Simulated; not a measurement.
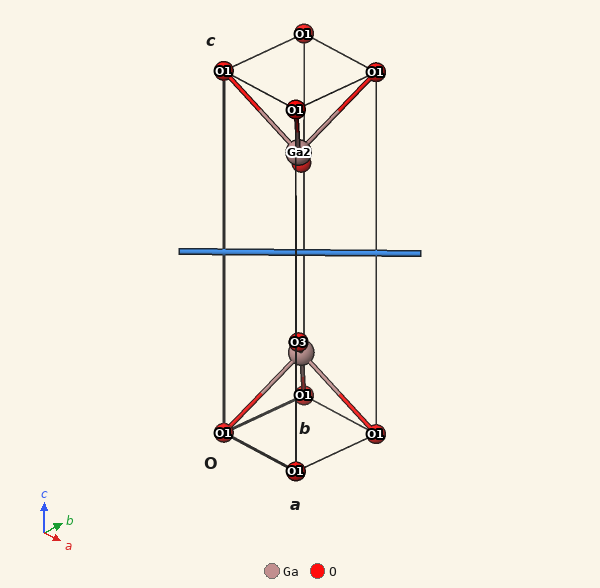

The coloured rod is the axis of a symmetry operation of the crystal. Crystal: Ga2O3, the end point of a relaxation with DFT, PBE, plane waves, PAW; the starting structure was generated, so it need not be a known form of this composition. All values are computed from the atomic coordinates in the standard setting (tolerance 0.002 Å).

a = 3.025 Å, b = 3.025 Å, c = 7.506 Å, α = 90.00°, β = 90.00°, γ = 120.00°.

```csv
atom,x,y,z
Ga1,0.3333,0.6667,0.1887
Ga2,0.6667,0.3333,0.8113
O1,0.0000,0.0000,0.0000
O2,0.3333,0.6667,0.7129
O3,0.6667,0.3333,0.2871
```

Take the operation x, y, z → y, x, −z+1.

What kind of operation is it, and where does it lie?

It is a 2-fold rotation, about the line along [1 1 0] through (1/2, 1/2, 1/2).

Onto which atom does it carry each atom (up to whole multiples of a, b and c)?

Ga1 → Ga2, Ga2 → Ga1, O1 → O1, O2 → O3, O3 → O2.

What is the crystal's space group?

P-3m1 (No. 164).

Run time: the PBE relaxation behind this (5 atoms in its input) took 78 s on 2 threads of AMD EPYC 7R13 (Zen 3), with a peak memory of 0.64 GiB. The host was shared, and the program was a development build.
